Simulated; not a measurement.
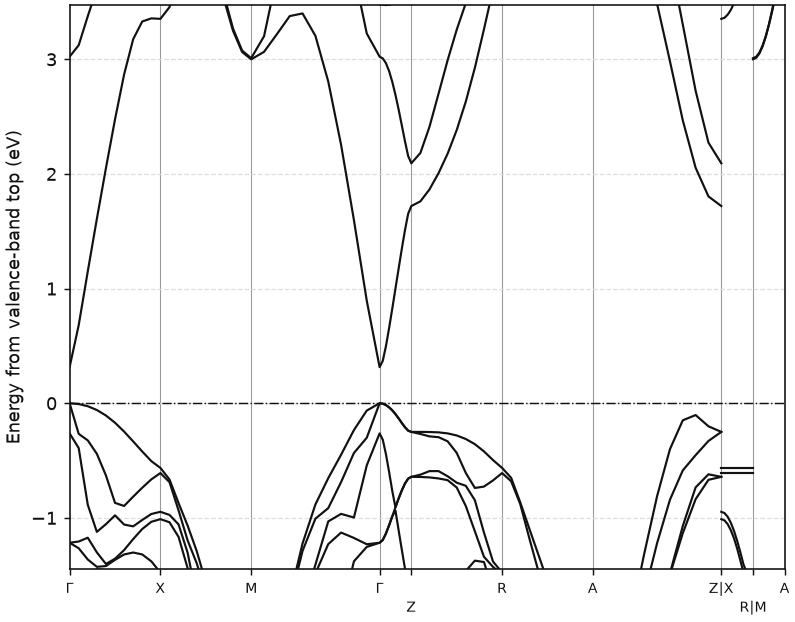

Band structure. Energies are counted from the top of the valence band.

Structure: InGaN2 (ordered alloy on zincblende lattice), space group P-4m2 (No. 115), 8 atoms in the cell, relaxed with r2SCAN; a = 3.342 Å, c = 9.569 Å (tetragonal axes).

Computed with an electronic-structure code: PBE, built-in PAW set, no spin polarisation, no spin-orbit coupling, 8×8×4 k mesh, 420 eV cutoff.

What does the band structure say about the gap?

The bands leave a gap. The gap along this path is 0.32 eV and direct: both edges lie at Γ.

What are the direct gaps at Z and Γ?

The direct gaps are 1.97 eV at Z and 0.32 eV at Γ.

LDA, GGA and most meta-GGA functionals understate gaps. The cell is at 5 GPa in this functional. The cell was built by a generator and needn't be a form met in nature.

Time and hardware: the PBE band structure behind this (8 atoms in its input) took 20 s of wall time on 4 threads of Intel Xeon at 2.5 GHz (Skylake/Cascade Lake), with a peak memory of 0.57 GiB. The host was shared, and the program was a development build.
